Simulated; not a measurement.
Single-point calculation, with input and output: ZnO

ZnO (F-43m, 2 atoms in the cell), computed with DFT, PBEsol, plane waves, PAW, no spin polarisation.

The structure was built on a prototype by a generator. The geometry comes from this level: r2SCAN. Figures and captions count atoms from 1; the log counts them from 0 in places.

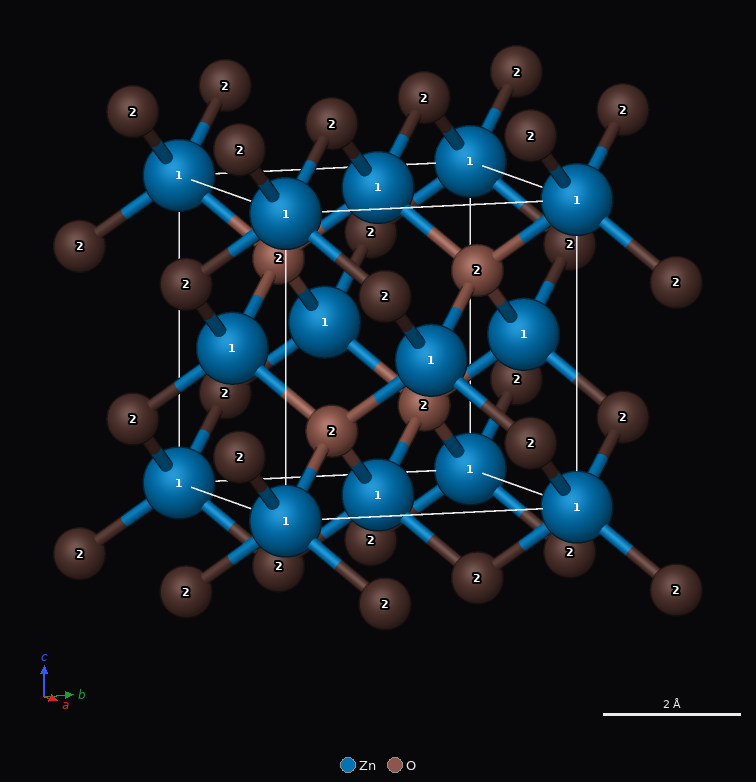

Fig. 1: The structure as given in the input (ball-and-stick view of the cell 4 times as large as that of the calculation, set on its symmetry axes, seen slightly off an axis; neighbours outside the cell are drawn fainter; atoms are numbered from 1 in the order of the input). Near neighbours in the crystal (not all of them lie inside the picture): Zn has 4 O at 1.97 Å; O has 4 Zn at 1.97 Å.

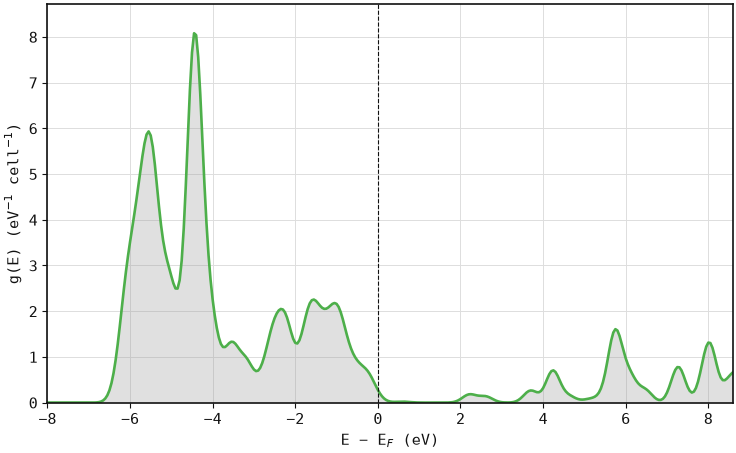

Fig. 2: Density of states (the curve is built from the levels of the k mesh with Gaussians 0.4 eV wide, which also blur the band edges), with energies from the Fermi level. Small ripples come from the finite k-point mesh.

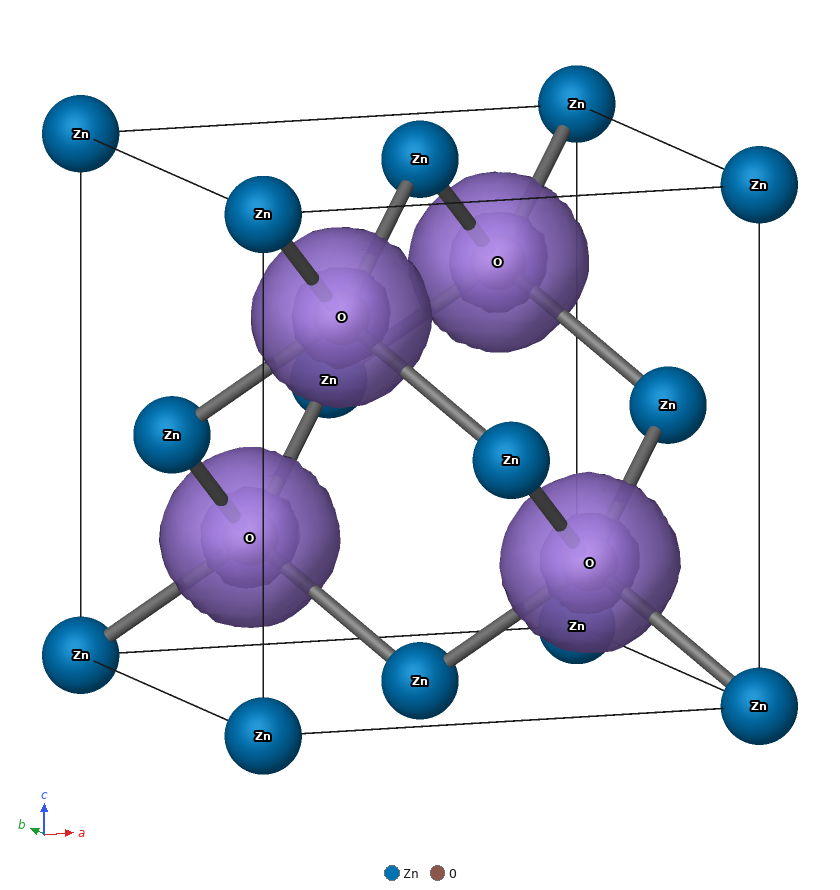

Fig. 3: Isosurface of the electron localisation function at 0.75 (purple), seen slightly off an axis. Core shells and regions of very low density are left out. Sticks mark near contacts. The outline is the cell set on symmetry axes. Values along some short contacts: Zn–O (1.97 Å): the ELF is about 0.25 at the midpoint. The plotted fields are those of the smooth pseudo-waves, so they aren't physical inside the PAW spheres.

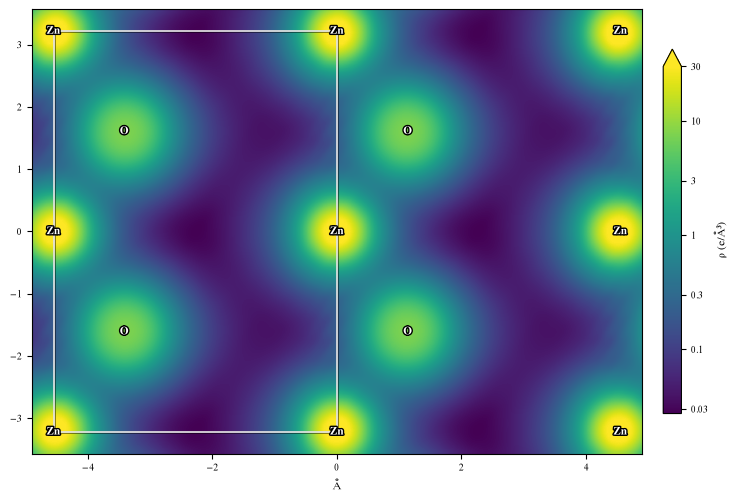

Fig. 4: Valence pseudo-density on the (110) plane of the conventional cell. Atoms in the plane: Zn and O. Zn–O (1.97 Å): ρ is about 0.61 e/Å³ halfway. Away from the nuclei the density in this plane falls to 0.03 e/Å³ at its lowest.

These pictures come from the run below.

The input:
```yaml
crystal:
  lattice:
    - [0.0, 2.2763938208, 2.2763938208]
    - [2.2763938208, 0.0, 2.2763938208]
    - [2.2763938208, 2.2763938208, 0.0]
  atoms:
    - { symbol: Zn, position: [0.0, 0.0, 0.0] }
    - { symbol: O, position: [0.25, 0.25, 0.25] }
kpoints:
  mp_grid: { grid: [6, 6, 6] }
hamiltonian:
  xc: pbesol
scf:
  occupations: { method: fixed }
  n_extra_bands: 4
output:
  forces: true
  stress: true
  eigenvalues: true
  write_density: true
  write_potential: true
  elf: true
  volumetric_format: npy
```

Launched with:
```bash
dft run input.yaml --threads 4 --pin off --max-ram 3686MiB --backend cpu --events-out ev --progress --plain --runs-dir out
```

What the program printed:
```
scf.n_extra_bands = 4 over 9 filled bands (N_el = 18.0): the run solves 13 bands
Engine: dft, aarch64-unknown-linux-gnu
Pseudopotentials: kind: paw
Pseudopotential: Zn, paw, valence charge 12, recommended cutoff 420 eV (normal), Zn.paw
Pseudopotential: O, paw, valence charge 6, recommended cutoff 420 eV (normal), O.paw
Functional definition: PBEsol
  exchange = pbesol_x
  correlation = pbesol_c
Crystal: 2 atoms, lattice volume = 23.592 Å³
Basis set: ecut = 420 eV, 459 PW (Γ), exchange–correlation on 48×48×48 points (8 copies of the dense FFT grid, shifted against one another)
Bands: 13, of which v1, the nominal top of the filled ones, is band 9 counted from 1 (8 counted from 0)
Symmetry: 24 space group operations
Space group: F-43m (ITA 216), of the structure as read, at distance tolerance 2.9e-5 Å
k-points: 16 of 216 (time reversal used)
Non-local potential: Zn, projectors of the file, l = 0: 2, l = 1: 2, l = 2: 3, l = 3: 1
Non-local potential: O, projectors of the file, l = 0: 2, l = 1: 2, l = 2: 1
PAW form: soft (Blöchl's): semilocal exchange-correlation on the pseudo side does not see the compensation charge
PAW frozen core: Zn, regenerated for the run's functional, and the local potential with it (the file was generated under x = pbe(κ = 0.804, μ = 0.2195149727645171), c = pbe(β = 0.06672455060314922))
PAW frozen core: O, regenerated for the run's functional, and the local potential with it (the file was generated under x = pbe(κ = 0.804, μ = 0.2195149727645171), c = pbe(β = 0.06672455060314922))
PAW one-centre angular grid: Zn, 590 points (default); XC on 64 Gauss nodes
PAW one-centre angular grid: O, 110 points (default); XC on 64 Gauss nodes
Initial density: superposition of atomic densities (neutral atoms: chi_scale 0, normalization atom), corrected by the library's trained network
Initial wavefunctions: pseudopotential atomic-orbital guess
Functional: x = pbesol(κ = 0.804, μ = 0.12345679012345678), c = pbesol(β = 0.046)
SCF iter   1: F=—  HF=-3842.124270 eV  |F-HF|=—  |Δ(HF+E_count)|=         —  Δρ=1.56e-2  dr2=4.55e-2  ethr=1.77e-3  ⟨swp⟩=5.2  Hψ=1020  notcnv=0  defer=29
preconditioner: auto → none  [insulator: Δε(μ)=0.450 eV  Ē_g=15.207 eV  n_scr=8 (ndim 8)  ℏωp=32.4 eV  f_vac=0.018  ε∞_Penn≈5.5]
SCF iter   2: F=—  HF=-3842.116630 eV  |F-HF|=—  |Δ(HF+E_count)|=   7.64e-3  Δρ=9.13e-3  dr2=1.52e-2  ethr=2.53e-4  ⟨swp⟩=2.2  Hψ=514  notcnv=0  defer=30
SCF iter   3: F=—  HF=-3842.112480 eV  |F-HF|=—  |Δ(HF+E_count)|=   4.15e-3  Δρ=6.81e-4  dr2=6.78e-5  ethr=8.42e-5  ⟨swp⟩=2.4  Hψ=340  notcnv=0  defer=30
SCF iter   4: F=—  HF=-3842.112468 eV  |F-HF|=—  |Δ(HF+E_count)|=   1.25e-5  Δρ=4.63e-4  dr2=2.10e-5  ethr=3.76e-7  ⟨swp⟩=2.1  Hψ=342  notcnv=0  defer=24
SCF iter   5: F=—  HF=-3842.112472 eV  |F-HF|=—  |Δ(HF+E_count)|=   4.05e-6  Δρ=4.02e-5  dr2=1.20e-7  ethr=1.17e-7  ⟨swp⟩=2.1  Hψ=337  notcnv=0  defer=27
SCF iter   6: F=-3842.112472 eV  HF=-3842.112472 eV  |F-HF|=4.81e-9  |Δ(HF+E_count)|=   1.57e-7  Δρ=9.08e-6  dr2=9.63e-9  ethr=5.56e-10  ⟨swp⟩=8.9  Hψ=1385  notcnv=0
SCF 1 converged in 6 iterations: F = -3842.112472 eV  dr2 = 9.63e-9
  greatest PAW one-centre occupation: 0.987 electrons in one spin orbital (limit 2), on the Zn atom at site 0 (counted from 0), in its partial waves of l = 2
SCF converged after 6 iterations
Free energy (F): -3842.112472 eV
Harris-Foulkes:  -3842.112472 eV  (|F-HF|=4.81e-9)
Internal energy: -3842.112472 eV  (E = F + TS)
E sigma→0 (E₀):  -3842.112472 eV
Fermi energy:    7.200335 eV
--- Per-component energies (eV) ---
  E_band       = 31.389231
  E_kinetic    = 305.284290
  E_local      = -1989.801928  (includes V_loc(G=0)·N_el)
  E_nonlocal   = 668.915115
  E_hartree    = 815.028453
  E_xc         = -207.507502
  E_vxc        = -144.765846  (∫ρ·V_xc dr)
  E_paw        = -1947.148178  (= ΣΔE_a)
  E_vpaw       = -438.300280  (= ΣTr[D̂ρ^β])
  E_aug_tail   = 0.002104  (compensation charges beyond the density's cutoff)
  E_ewald      = -1487.717468
  E_core_change = 0.832643  (= ΣΔE_core)
  E_smearing   = -0.000000  (= −TS)
  E_closure    = 0.000000  (closes the sum)
  Σ components = -3842.112472   (vs F -3842.112472, Δ=0.00e0)
--- Forces (eV/Å), atoms counted from 1 ---
  atom   1  Zn     0.00000000    -0.00000000     0.00000000
  atom   2  O      0.00000000    -0.00000000     0.00000000
  max |Σ_I F_I| component: 1.64e-16 eV/Å
--- Stress (GPa, compression-positive) ---
       -0.417765       0.000000      -0.000000
       -0.000000      -0.417765       0.000000
       -0.000000       0.000000      -0.417765
  P = ⅓ Tr σ = -0.4178 GPa (-4.178 kbar)
--- Band table (eV; the first three rows and the last of 16) ---
  k-point 0: bands = ["-10.8839", "1.3802", "1.3802", "1.3802", "2.7216", "2.7216", "7.2003", "7.2003", "7.2003", "7.7937", "20.5647", "20.5647", "20.5647"]
  k-point 1: bands = ["-10.7111", "1.2457", "1.4605", "1.4605", "2.7121", "2.7121", "5.7470", "7.0015", "7.0015", "9.4146", "18.6619", "20.7411", "20.7411"]
  k-point 2: bands = ["-10.3462", "1.1970", "1.5945", "1.5945", "2.7506", "2.7506", "4.0361", "6.5925", "6.5925", "11.4265", "16.2244", "20.5373", "20.5373"]
  k-point 15: bands = ["-9.9319", "1.1955", "2.1745", "2.1987", "2.7702", "3.0612", "3.5517", "4.3474", "5.0355", "13.6752", "16.1508", "18.1698", "19.2290"]
```

File v_z.tsv:
```
# z_ang	v_es[eV]	v_tot[eV]
# format = dft-planar-average/11
# xc	pbesol
# density_cutoff_ev	1680
# datasets	Zn=:simpson_from_first_knot:soft:shift=-765113	O=:simpson_from_first_knot:soft:shift=-234619
# lattice	0.000000000	2.276393821	2.276393821
# lattice	2.276393821	0.000000000	2.276393821
# lattice	2.276393821	2.276393821	0.000000000
# sites	2
# site	30	0.000000000	0.000000000	0.000000000
# site	8	1.138196910	1.138196910	1.138196910
0.000000	-7.293063e-1	-1.419612e1
0.134138	-1.701467e0	-1.558208e1
0.268276	-2.426019e0	-1.650441e1
0.402413	-2.673779e0	-1.672798e1
0.536551	-2.440697e0	-1.624160e1
0.670689	-1.685605e0	-1.504276e1
0.804827	-3.541259e-1	-1.316286e1
0.938965	1.473253e0	-1.074168e1
1.073102	3.553391e0	-8.045050e0
1.207240	5.532414e0	-5.392997e0
1.341378	7.278376e0	-2.898111e0
1.475516	8.906869e0	-5.307261e-1
1.609654	1.020960e1	1.438027e0
1.743791	1.069836e1	2.474710e0
1.877929	1.057301e1	2.640340e0
2.012067	1.015069e1	2.272997e0
2.146205	9.234587e0	1.364710e0
2.280342	7.856790e0	-1.580811e-1
2.414480	6.248094e0	-2.322079e0
2.548618	4.642968e0	-4.803768e0
2.682756	3.150476e0	-7.250444e0
2.816894	1.848088e0	-9.486981e0
2.951031	7.910995e-1	-1.138861e1
3.085169	4.763664e-2	-1.283912e1
```

Results in brief:

```json
{"quantity": "outcome", "value": "converged"}
{"quantity": "space group (tolerance 0.01 Å)", "value": "F-43m (216)"}
{"quantity": "electrons treated", "value": "18"}
{"quantity": "free energy", "value": "−3842.1125 eV"}
{"quantity": "Fermi energy", "value": "7.200 eV"}
{"quantity": "gap on the k-point mesh", "value": "0.59 eV"}
{"quantity": "pressure", "value": "−0.42 GPa"}
{"quantity": "largest force (length of the vector)", "value": "under 0.001 eV/Å"}
{"quantity": "hardware", "value": "4 threads of Arm Neoverse V1, 24 GiB of memory available, shared host"}
{"quantity": "peak memory", "value": "0.28 GiB"}
```

Time and hardware: the PBEsol single point behind this (2 atoms in its input) took 0.45 s of wall time on 4 threads of Arm Neoverse V1. The machine was shared with other jobs. The program was a development build.
